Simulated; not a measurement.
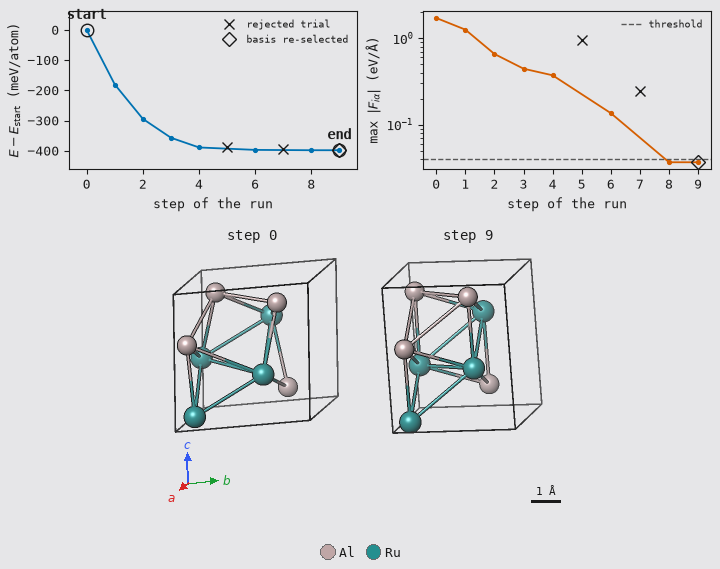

First and last geometry of a relaxation of an amorphous cell of composition AlRu (coarse preliminary run), with the history of the run. The picture is a ball-and-stick view of the cell of the calculation, seen slightly off an axis.

Case: atoms packed at random at 1.08 times the crystal's volume.

Computed with DFT PBE, scalar-relativistic, plane waves, PAW.

Input file:
```yaml
crystal:
  lattice:
    - [4.943243, -0.046863, 0.191235]
    - [-0.046863, 4.810413, 0.286351]
    - [0.191235, 0.286351, 4.950341]
  atoms:
    - { symbol: Al, position: [0.7790995009, 0.0478982608, 0.5874709731] }
    - { symbol: Al, position: [0.1238377529, 0.6551376213, 0.117617394] }
    - { symbol: Al, position: [0.5108728898, 0.6645021493, 0.7995561314] }
    - { symbol: Al, position: [0.3708876234, 0.1803170469, 0.8891437966] }
    - { symbol: Ru, position: [0.0393580369, 0.524684164, 0.6379755904] }
    - { symbol: Ru, position: [0.2936150439, 0.0528360212, 0.4103019456] }
    - { symbol: Ru, position: [0.8506143957, 0.1134870825, 0.0738402987] }
    - { symbol: Ru, position: [0.6047697069, 0.5744189097, 0.3003383412] }
  symmetry: { detect: false }
basis:
  ecutwfc: 420
kpoints:
  mp_grid: { grid: [3, 3, 3], shift: [0.0, 0.0, 0.0] }
hamiltonian:
  xc: pbe
scf:
  occupations: { method: gaussian, width: 0.1 }
  lower_state_search: "off"
output:
  forces: true
  stress: true
  eigenvalues: true
relax:
  adjacent_minimum: "off"
  f_tol: 0.04
  max_steps: 70
  cell: { stress_tol: 0.3 }
```

Command:
```bash
dft run input.yaml --threads 2 --pin off --max-ram 5120MiB --backend cpu --events-out ev --progress --plain --runs-dir out
```

Read the history and describe the run.

Answer. It converged. The energy falls by 398 meV per atom in 6 accepted moves (9 points after the start). The largest force component goes from 1.7 to 0.037 eV/Å. The pressure goes from −2.30 to −0.02 GPa. The line search rejected the trial steps at points 5, 7 of the run, counted from 0. The SCF was repeated once at an unchanged geometry on a basis and grid sized afresh for the cell, which shifted the energy by 0.1 meV per atom at most. The atom that moves furthest relative to the cell is Al3 (0.60 Å along [3 −2 2]). Largest moves by element: Al 0.60 Å, Ru 0.46 Å. Cell: a 4.947 → 4.912 Å (−0.7 %), b 4.819 → 4.366 Å (−9.4 %), c 4.962 → 5.218 Å (+5.2 %), α 83.3° → 89.9°, β 85.6° → 86.8°, γ 91.0° → 90.0°. Volume −4.6 %. Some distances before and after: Al4–Ru5 3.909 → 2.599 Å, Al3–Ru6 2.816 → 3.754 Å, Al3–Ru7 3.375 → 2.598 Å, Al1–Al3 3.514 → 2.891 Å. New near contacts form, among them: Al2–Ru6 (3.24 → 2.69 Å), Al3–Ru7 (3.21 → 2.60 Å), Al3–Ru7 (3.37 → 2.60 Å), Al4–Ru5 (3.91 → 2.60 Å). Cost: 71 s on 2 threads of Intel(R) Xeon(R) Processor @ 2.50GHz (Skylake/Cascade Lake) (shared host), peak memory 0.42 GiB.

```json
{"step": "0", "E − E(0), meV/atom": "0.00", "largest force component, eV/Å": "1.7202", "pressure, GPa": "-2.30", "volume, Å³/atom": "14.640", "note": ""}
{"step": "1", "E − E(0), meV/atom": "-180.45", "largest force component, eV/Å": "1.2601", "pressure, GPa": "6.00", "volume, Å³/atom": "13.856", "note": ""}
{"step": "2", "E − E(0), meV/atom": "-294.27", "largest force component, eV/Å": "0.6581", "pressure, GPa": "3.60", "volume, Å³/atom": "13.955", "note": ""}
{"step": "3", "E − E(0), meV/atom": "-356.72", "largest force component, eV/Å": "0.4443", "pressure, GPa": "2.62", "volume, Å³/atom": "13.906", "note": ""}
{"step": "4", "E − E(0), meV/atom": "-388.83", "largest force component, eV/Å": "0.3724", "pressure, GPa": "0.54", "volume, Å³/atom": "14.000", "note": ""}
{"step": "5", "E − E(0), meV/atom": "-387.40", "largest force component, eV/Å": "0.9612", "pressure, GPa": "0.78", "volume, Å³/atom": "13.956", "note": "rejected"}
{"step": "6", "E − E(0), meV/atom": "-396.92", "largest force component, eV/Å": "0.1356", "pressure, GPa": "-0.20", "volume, Å³/atom": "13.989", "note": ""}
{"step": "7", "E − E(0), meV/atom": "-394.66", "largest force component, eV/Å": "0.2448", "pressure, GPa": "0.82", "volume, Å³/atom": "13.881", "note": "rejected"}
{"step": "8", "E − E(0), meV/atom": "-397.99", "largest force component, eV/Å": "0.0366", "pressure, GPa": "-0.09", "volume, Å³/atom": "13.969", "note": ""}
{"step": "9", "E − E(0), meV/atom": "-398.04", "largest force component, eV/Å": "0.0366", "pressure, GPa": "-0.02", "volume, Å³/atom": "13.969", "note": "same geometry, new basis"}
```

Limits of the set-up: the k-point mesh may be coarse for a cell with partly filled bands; the periodic images lie only 4.8 Å apart, so the values are limited by the cell's size.
